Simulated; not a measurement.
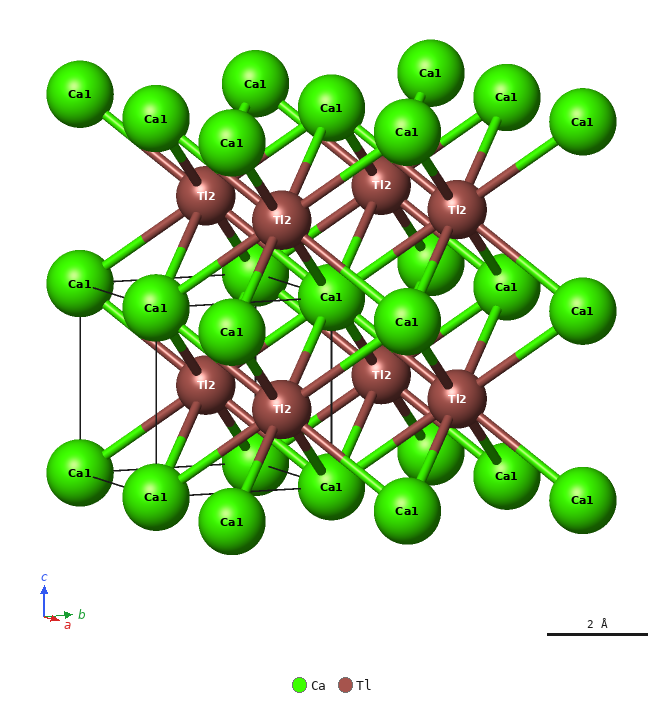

**Figure 1.** The starting structure (ball-and-stick view of the cell of the calculation, repeated 2 × 2 × 2, seen slightly off an axis; atoms are numbered from 1 in the order of the input). Near neighbours in the crystal (not all of them lie inside the picture): Ca has 8 Tl at 3.33 Å; Tl has 8 Ca at 3.33 Å.

## Run report: CaTl, geometry relaxation

The run: geometry relaxation of CaTl (Pm-3m, 2 atoms in the cell). Method and program: DFT, PBE, plane waves, PAW, no spin polarisation.

The structure was built on a prototype by a generator; it need not be a known phase. Figures and captions count atoms from 1; the log counts them from 0 in places.

**Log**
```
Engine: dft, aarch64-unknown-linux-gnu
Pseudopotentials: kind: paw
Pseudopotential: Ca, paw, valence charge 10, recommended cutoff 420 eV (normal), Ca.paw
Pseudopotential: Tl, paw, valence charge 13, recommended cutoff 420 eV (normal), Tl.paw
Functional definition: PBE
  parameter kappa = 0.804
  parameter beta = 0.06672455060314922
  exchange = pbe_x(kappa = kappa, mu = beta*pi^2/3)
  correlation = pbe_c(beta = beta)
Crystal: 2 atoms, lattice volume = 56.933 Å³
Basis set: ecut = 420 eV, 1141 PW (Γ), exchange–correlation on 54×54×54 points (8 copies of the dense FFT grid, shifted against one another)
Bands: 16, of which v1, the nominal top of the filled ones, is band 12 counted from 1 (11 counted from 0)
Symmetry: 48 space group operations
Space group: Pm-3m (ITA 221), of the structure as read, at distance tolerance 3.8e-5 Å
k-points: 84 of 1728
Non-local potential: Ca, projectors of the file, l = 0: 3, l = 1: 2, l = 2: 2
Non-local potential: Tl, projectors of the file, l = 0: 2, l = 1: 2, l = 2: 2, l = 3: 1
PAW form: soft (Blöchl's): semilocal exchange-correlation on the pseudo side does not see the compensation charge
PAW one-centre angular grid: Ca, 110 points (default); XC on 64 Gauss nodes
PAW one-centre angular grid: Tl, 590 points (default); XC on 64 Gauss nodes
Initial density: superposition of atomic densities (neutral atoms: chi_scale 0, normalization atom), corrected by the library's trained network
Initial wavefunctions: pseudopotential atomic-orbital guess
Functional: x = pbe(κ = 0.804, μ = 0.2195149727645171), c = pbe(β = 0.06672455060314922)
SCF iter   1: F=—  HF=-13261.890386 eV  |F-HF|=—  |Δ(HF+E_count)|=         —  Δρ=1.31e-3  dr2=2.47e-3  ethr=1.77e-3  ⟨swp⟩=6.3  Hψ=7697  notcnv=0
preconditioner: auto → Kerker (q_TF=auto, 2.346 Å⁻¹)  [metal: Δε(μ)=0.034 eV  Ē_g=15.262 eV  σ=0.100 eV  W_gap=0.19  n_scr=18 (ndim 8)  ℏωp=22.6 eV  f_vac=0.000  D(μ)=1.26/eV (n_scr^D=6)]
SCF iter   2: F=—  HF=-13261.890487 eV  |F-HF|=—  |Δ(HF+E_count)|=   1.01e-4  Δρ=6.02e-4  dr2=4.52e-4  ethr=1.07e-5  ⟨swp⟩=2.6  Hψ=2840  notcnv=0
SCF iter   3: F=—  HF=-13261.890377 eV  |F-HF|=—  |Δ(HF+E_count)|=   1.10e-4  Δρ=2.55e-4  dr2=9.42e-5  ethr=1.96e-6  ⟨swp⟩=2.0  Hψ=1462  notcnv=0
SCF iter   4: F=—  HF=-13261.890327 eV  |F-HF|=—  |Δ(HF+E_count)|=   4.99e-5  Δρ=5.09e-5  dr2=9.08e-7  ethr=4.10e-7  ⟨swp⟩=2.0  Hψ=1518  notcnv=0
SCF iter   5: F=—  HF=-13261.890328 eV  |F-HF|=—  |Δ(HF+E_count)|=   7.31e-7  Δρ=1.35e-5  dr2=1.51e-7  ethr=3.95e-9  ⟨swp⟩=2.2  Hψ=2261  notcnv=0
SCF iter   6: F=-13261.890328 eV  HF=-13261.890328 eV  |F-HF|=2.39e-9  |Δ(HF+E_count)|=   2.12e-8  Δρ=2.44e-6  dr2=6.79e-9  ethr=4.35e-10  ⟨swp⟩=5.4  Hψ=4893  notcnv=0
SCF 1 converged in 6 iterations: F = -13261.890328 eV  dr2 = 6.79e-9
  greatest PAW one-centre occupation: 0.995 electrons in one spin orbital (limit 2), on the Ca atom at site 0 (counted from 0), in its partial waves of l = 0
relax step   1: F+E_penalty+E_count = -13261.89032799 eV  Δ(F+E_penalty+E_count) = +0.000e0 eV  max|allowed force component| = 3.366e-29 eV/Å  Δτ_max = 0.0000 Å  P = +1.416 GPa  Ω = 56.933 Å³  (6 SCF iters, dr2 threshold 1.00e-7 eV, accepted)
Crystal: 2 atoms, lattice volume = 58.877 Å³
Basis set: ecut = 420 eV, 1189 PW (Γ), exchange–correlation on 54×54×54 points (8 copies of the dense FFT grid, shifted against one another)
Initial density: handed on by an earlier stage of this run
Initial wavefunctions: those handed on with the density
iter 1 solved again at ethr=1.65e-5 eV; its pass at ethr=3.10e-3 eV (dr2=3.78e-3 eV) is discarded
SCF iter   1: F=—  HF=-13261.901416 eV  |F-HF|=—  |Δ(HF+E_count)|=         —  Δρ=1.60e-3  dr2=3.86e-3  ethr=1.65e-5  ⟨swp⟩=1.0  Hψ=8464  notcnv=0
preconditioner: auto → Kerker (q_TF=auto, 2.333 Å⁻¹)  [metal: Δε(μ)=0.087 eV  Ē_g=11.286 eV  σ=0.100 eV  W_gap=0.46  n_scr=18 (ndim 8)  ℏωp=18.7 eV  f_vac=0.000  D(μ)=1.31/eV (n_scr^D=6)]
SCF iter   2: F=—  HF=-13261.900412 eV  |F-HF|=—  |Δ(HF+E_count)|=   1.00e-3  Δρ=9.34e-4  dr2=1.32e-3  ethr=1.65e-5  ⟨swp⟩=1.9  Hψ=1702  notcnv=0
SCF iter   3: F=—  HF=-13261.899929 eV  |F-HF|=—  |Δ(HF+E_count)|=   4.83e-4  Δρ=2.23e-4  dr2=6.37e-5  ethr=5.74e-6  ⟨swp⟩=2.7  Hψ=1872  notcnv=0
SCF iter   4: F=—  HF=-13261.899883 eV  |F-HF|=—  |Δ(HF+E_count)|=   4.59e-5  Δρ=4.11e-5  dr2=1.03e-6  ethr=2.77e-7  ⟨swp⟩=2.2  Hψ=1633  notcnv=0
SCF iter   5: F=-13261.899883 eV  HF=-13261.899883 eV  |F-HF|=5.86e-9  |Δ(HF+E_count)|=   3.10e-7  Δρ=9.02e-6  dr2=4.58e-8  ethr=8.70e-10  ⟨swp⟩=5.5  Hψ=6166  notcnv=0
SCF 2 converged in 5 iterations: F = -13261.899883 eV  dr2 = 4.58e-8
relax step   2: F+E_penalty+E_count = -13261.89988344 eV  Δ(F+E_penalty+E_count) = -9.555e-3 eV  max|allowed force component| = 2.708e-29 eV/Å  Δτ_max = 0.0000 Å  P = +0.250 GPa  Ω = 58.877 Å³  energy of the carried Pulay correction = -3.304e-4 eV  (5 SCF iters, dr2 threshold 2.00e-7 eV, accepted)
Crystal: 2 atoms, lattice volume = 59.310 Å³
iter 1 solved again at ethr=6.91e-7 eV; its pass at ethr=3.10e-3 eV (dr2=1.59e-4 eV) is discarded
SCF iter   1: F=—  HF=-13261.900266 eV  |F-HF|=—  |Δ(HF+E_count)|=         —  Δρ=3.39e-4  dr2=1.78e-4  ethr=6.91e-7  ⟨swp⟩=2.0  Hψ=8407  notcnv=0
preconditioner: auto → Kerker (q_TF=auto, 2.330 Å⁻¹)  [metal: Δε(μ)=0.077 eV  Ē_g=11.192 eV  σ=0.100 eV  W_gap=0.41  n_scr=18 (ndim 8)  ℏωp=18.7 eV  f_vac=0.000  D(μ)=1.34/eV (n_scr^D=6)]
SCF iter   2: F=—  HF=-13261.900221 eV  |F-HF|=—  |Δ(HF+E_count)|=   4.54e-5  Δρ=1.97e-4  dr2=6.02e-5  ethr=6.91e-7  ⟨swp⟩=2.2  Hψ=1812  notcnv=0
SCF iter   3: F=—  HF=-13261.900172 eV  |F-HF|=—  |Δ(HF+E_count)|=   4.87e-5  Δρ=4.83e-5  dr2=3.28e-6  ethr=2.62e-7  ⟨swp⟩=2.7  Hψ=1864  notcnv=0
SCF iter   4: F=-13261.900171 eV  HF=-13261.900171 eV  |F-HF|=7.33e-9  |Δ(HF+E_count)|=   1.17e-6  Δρ=9.20e-6  dr2=4.91e-8  ethr=6.78e-10  ⟨swp⟩=3.3  Hψ=5606  notcnv=0
SCF 3 converged in 4 iterations: F = -13261.900171 eV  dr2 = 4.91e-8
relax step   3: F+E_penalty+E_count = -13261.90017082 eV  Δ(F+E_penalty+E_count) = -2.874e-4 eV  max|allowed force component| = 7.889e-30 eV/Å  Δτ_max = 0.0000 Å  P = +0.017 GPa  Ω = 59.310 Å³  energy of the carried Pulay correction = -4.017e-4 eV  (4 SCF iters, dr2 threshold 1.56e-7 eV, accepted)
Initial wavefunctions: pseudopotential atomic-orbital guess (no wavefunctions were taken with the density)
iter 1 solved again at ethr=6.22e-7 eV; its pass at ethr=3.10e-3 eV (dr2=1.43e-4 eV) is discarded
SCF iter   1: F=—  HF=-13261.900595 eV  |F-HF|=—  |Δ(HF+E_count)|=         —  Δρ=6.18e-5  dr2=4.73e-7  ethr=6.22e-7  ⟨swp⟩=2.4  Hψ=10694  notcnv=0
preconditioner: auto → Kerker (q_TF=auto, 2.330 Å⁻¹)  [metal: Δε(μ)=0.076 eV  Ē_g=11.173 eV  σ=0.100 eV  W_gap=0.41  n_scr=18 (ndim 8)  ℏωp=18.7 eV  f_vac=0.000  D(μ)=1.35/eV (n_scr^D=6)]
SCF iter   2: F=—  HF=-13261.900571 eV  |F-HF|=—  |Δ(HF+E_count)|=   2.39e-5  Δρ=3.15e-5  dr2=1.08e-7  ethr=2.05e-9  ⟨swp⟩=2.0  Hψ=1977  notcnv=0
SCF iter   3: F=—  HF=-13261.900571 eV  |F-HF|=—  |Δ(HF+E_count)|=   2.69e-7  Δρ=5.94e-6  dr2=1.07e-8  ethr=4.72e-10  ⟨swp⟩=2.0  Hψ=1955  notcnv=0
SCF iter   4: F=—  HF=-13261.900571 eV  |F-HF|=—  |Δ(HF+E_count)|=   7.88e-9  Δρ=8.90e-7  dr2=1.05e-9  ethr=4.66e-11  ⟨swp⟩=2.0  Hψ=1563  notcnv=0
SCF iter   5: F=—  HF=-13261.900571 eV  |F-HF|=—  |Δ(HF+E_count)|=  1.89e-10  Δρ=2.89e-7  dr2=7.04e-11  ethr=4.56e-12  ⟨swp⟩=2.8  Hψ=2086  notcnv=0
SCF iter   6: F=-13261.900571 eV  HF=-13261.900571 eV  |F-HF|=3.64e-12  |Δ(HF+E_count)|=  1.82e-11  Δρ=4.14e-8  dr2=7.43e-13  ethr=1.00e-12  ⟨swp⟩=5.1  Hψ=5075  notcnv=0
SCF 4 converged in 6 iterations: F = -13261.900571 eV  dr2 = 7.43e-13
relax step   4: F+E_penalty+E_count = -13261.90057124 eV  Δ(F+E_penalty+E_count) = -4.004e-4 eV  max|allowed force component| = 8.546e-30 eV/Å  Δτ_max = 0.0000 Å  P = +0.016 GPa  Ω = 59.310 Å³  stress off target by 1.56e-2 GPa  SCF on the basis re-selected at this cell (its energy is not comparable with the rows above)  (6 SCF iters)
```

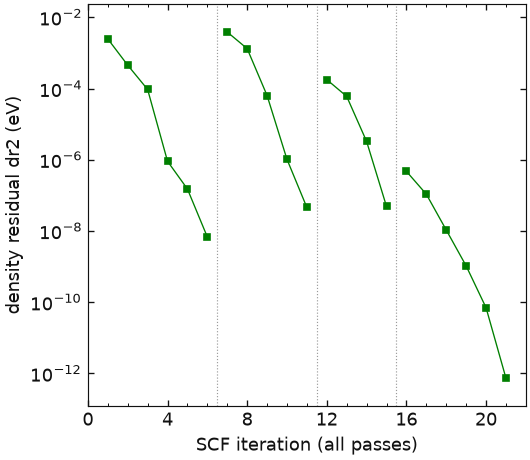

**Figure 2.** Convergence of the self-consistent field: density residual dr2 against the SCF iteration. The dotted lines part the SCF passes of the relaxation: geometry steps, rejected trials and re-solves on a re-selected basis. The passes take 6, 5, 4 and 6 iterations.

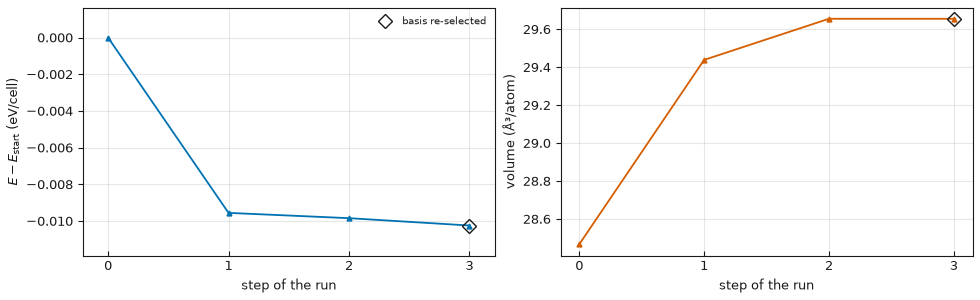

**Figure 3.** Progress of the relaxation, step by step (the first geometry is step 0 here and step 1 in the log).

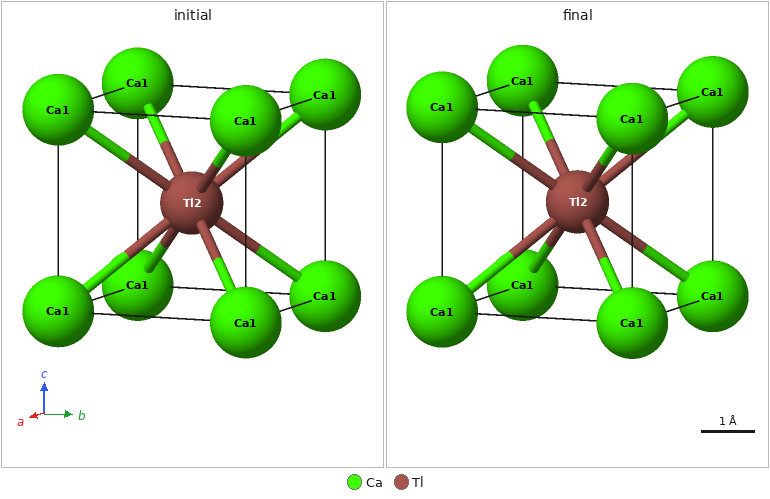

**Figure 4.** Before (left) and after (right) the relaxation, at one scale (ball-and-stick view of the cell of the calculation, seen slightly off an axis). After 2 geometry steps the energy has fallen by 9.8 meV per cell of the calculation. All forces vanish by symmetry, so only the cell relaxes. Pressure: 1.42 GPa at the start and 0.02 GPa at the end. The atoms keep their places relative to the cell (all moves are under 0.005 Å). The volume changes by +4.2 %, with a = b = c 3.847 → 3.900 Å (+1.4 %). Among the contacts that change: Ca1–Tl2 3.332 → 3.377 Å. The space group stays Pm-3m (No. 221). A last SCF at the same geometry on a re-selected plane-wave basis shifts the energy by −0.4 meV per cell of the calculation. (Atoms are counted from 1 in the order of the input.)

```
basis re-selected at this cell: Δ(F+E_penalty+E_count) = -4.004e-4 eV, ΔP = -0.002 GPa vs the last step (what re-selecting the basis moved, of the pressure what is left beyond the Pulay correction that the steps carried, after the strain that the cell walked since its last selection, with what the two solves' SCF thresholds leave and, on support functions, any second-order correction that the steps lacked; it is no measure of the basis error at this ecutwfc). This SCF's stress stands 1.56e-2 GPa from its target on what of the cell is left free (relax.cell.stress_tol is 5.00e-2 GPa) and its largest allowed force component is 8.55e-30 eV/Å (relax.f_tol is 5.00e-3 eV/Å): within both
SCF converged after 6 iterations
Free energy (F): -13261.900571 eV
Harris-Foulkes:  -13261.900571 eV  (|F-HF|=3.64e-12)
Internal energy: -13261.893840 eV  (E = F + TS)
E sigma→0 (E₀):  -13261.897205 eV
Entropy (-TS):   -0.006732 eV (-3.366 meV/atom)
Fermi energy:    8.862113 eV
--- Per-component energies (eV) ---
  E_band       = -145.853075
  E_kinetic    = 611.989841
  E_local      = -1651.748647  (includes V_loc(G=0)·N_el)
  E_nonlocal   = 379.940558
  E_hartree    = 583.001184
  E_xc         = -367.587441
  E_vxc        = -313.097131  (∫ρ·V_xc dr)
  E_paw        = -11023.470216  (= ΣΔE_a)
  E_vpaw       = -338.940113  (= ΣTr[D̂ρ^β])
  E_aug_tail   = 0.000028  (compensation charges beyond the density's cutoff)
  E_ewald      = -1794.019146
  E_smearing   = -0.006732  (= −TS)
  E_closure    = 0.000000  (closes the sum)
  Σ components = -13261.900571   (vs F -13261.900571, Δ=0.00e0)
--- Forces (eV/Å), atoms counted from 1 ---
  atom   1  Ca     0.00000000     0.00000000     0.00000000
  atom   2  Tl    -0.00000000    -0.00000000     0.00000000
  max |Σ_I F_I| component: 1.66e-29 eV/Å
--- Stress (GPa, compression-positive) ---
        0.015613       0.000000      -0.000000
        0.000000       0.015613      -0.000000
       -0.000000      -0.000000       0.015613
  P = ⅓ Tr σ = 0.0156 GPa (0.156 kbar)
--- Band table (eV; the first three rows and the last of 84) ---
  k-point 0: bands = ["-32.7436", "-13.7231", "-13.7231", "-13.7231", "-2.6677", "-2.6677", "-2.4954", "-2.4954", "-2.4954", "0.6339", "10.1645", "10.1645", "11.7901", "11.7901", "11.7901", "12.7743"]
  k-point 1: bands = ["-32.7432", "-13.7291", "-13.7227", "-13.7227", "-2.6663", "-2.6549", "-2.4990", "-2.4990", "-2.4946", "0.7026", "9.8475", "10.1795", "11.5207", "11.5995", "11.5995", "12.7719"]
  k-point 2: bands = ["-32.7423", "-13.7454", "-13.7215", "-13.7215", "-2.6624", "-2.6202", "-2.5089", "-2.5089", "-2.4927", "0.9053", "8.9074", "10.2216", "11.2685", "11.2685", "11.5362", "12.7653"]
  k-point 83: bands = ["-32.7287", "-13.7889", "-13.7889", "-13.7889", "-2.6217", "-2.6217", "-2.6217", "-2.3437", "-2.3437", "4.5311", "7.5757", "7.5757", "7.5757", "12.5456", "12.5456", "12.5456"]
--- Relaxed structure (3 steps of the walk, 3 accepted, 1 SCFs on fresh bases) ---
  F+E_penalty+E_count = -13261.90057124 eV   max|allowed force component| = 8.546e-30 eV/Å   (the final SCF, on the basis selected at the relaxed cell)
  cell:  # Å, volume = 59.3102 Å³
    - [3.8998076796916914, -4.81482486096809e-34, 3.851859888774472e-34]
    - [-9.950638046000717e-34, 3.8998076796916914, 6.419766481290786e-35]
    - [3.851859888774472e-34, 6.419766481290786e-35, 3.8998076796916914]
  atoms:
    - { symbol: Ca, position: [1.9190871518596623e-34, 2.503157154623975e-35, 3.035477559738341e-47] }
    - { symbol: Tl, position: [0.5, 0.5, 0.5] }
```

**Trajectory as extended XYZ (Å, eV, eV/Å), 4 frames, from step=1 to step=4**
```
2
Lattice="3.8470 0.0000 0.0000 0.0000 3.8470 0.0000 0.0000 0.0000 3.8470" Properties=species:S:1:pos:R:3:forces:R:3 step=1 energy=-13261.89033 pressure_GPa=1.42
Ca    0.0000    0.0000    0.0000    0.0000   0.0000   0.0000
Tl    1.9235    1.9235    1.9235    0.0000   0.0000   0.0000
2
Lattice="3.8903 0.0000 0.0000 0.0000 3.8903 0.0000 0.0000 0.0000 3.8903" Properties=species:S:1:pos:R:3:forces:R:3 step=2 energy=-13261.89988 pressure_GPa=0.25
Ca    0.0000    0.0000    0.0000    0.0000   0.0000   0.0000
Tl    1.9451    1.9451    1.9451    0.0000   0.0000   0.0000
2
Lattice="3.8998 0.0000 0.0000 0.0000 3.8998 0.0000 0.0000 0.0000 3.8998" Properties=species:S:1:pos:R:3:forces:R:3 step=3 energy=-13261.90017 pressure_GPa=0.02
Ca    0.0000    0.0000    0.0000    0.0000   0.0000   0.0000
Tl    1.9499    1.9499    1.9499    0.0000   0.0000   0.0000
2
Lattice="3.8998 0.0000 0.0000 0.0000 3.8998 0.0000 0.0000 0.0000 3.8998" Properties=species:S:1:pos:R:3:forces:R:3 step=4 energy=-13261.90057 pressure_GPa=0.02
Ca    0.0000    0.0000    0.0000    0.0000   0.0000   0.0000
Tl    1.9499    1.9499    1.9499    0.0000   0.0000   0.0000
```

This output came from the following input.

**The input**
```yaml
crystal:
  lattice:
    - [3.8470016572, 0.0, 0.0]
    - [0.0, 3.8470016572, 0.0]
    - [0.0, 0.0, 3.8470016572]
  atoms:
    - { symbol: Ca, position: [0.0, 0.0, 0.0] }
    - { symbol: Tl, position: [0.5, 0.5, 0.5] }
basis:
  ecutwfc: 420
kpoints:
  mp_grid: { grid: [12, 12, 12] }
hamiltonian:
  xc: pbe
scf:
  occupations: { method: gaussian, width: 0.1 }
output:
  forces: true
  eigenvalues: true
  stress: true
relax:
  adjacent_minimum: "off"
  f_tol: 0.005
  max_steps: 80
  cell: { stress_tol: 0.05 }
```

Run as:
```bash
dft run input.yaml --threads 2 --pin off --max-ram 5632MiB --backend cpu --events-out ev --progress --plain --runs-dir out
```

**Key numbers**

```json
{"quantity": "outcome", "value": "converged"}
{"quantity": "space group (tolerance 0.01 Å)", "value": "Pm-3m (221)"}
{"quantity": "electrons treated", "value": "23"}
{"quantity": "free energy", "value": "−13261.9006 eV"}
{"quantity": "Fermi energy", "value": "8.862 eV"}
{"quantity": "gap on the k-point mesh", "value": "none (metallic)"}
{"quantity": "pressure", "value": "0.02 GPa"}
{"quantity": "final volume", "value": "59.31 Å³"}
{"quantity": "largest force (length of the vector) at the end", "value": "under 0.001 eV/Å"}
{"quantity": "final cell", "value": "a = 3.900 Å, b = 3.900 Å, c = 3.900 Å, α = 90.00°, β = 90.00°, γ = 90.00°"}
{"quantity": "hardware", "value": "2 threads of Arm Neoverse V1, 24 GiB of memory available, shared host"}
{"quantity": "wall time", "value": "8.8 s (CPU time 17 s)"}
{"quantity": "peak memory", "value": "0.38 GiB"}
```

**Notes**

Spin–orbit coupling is left out, which matters for Tl.
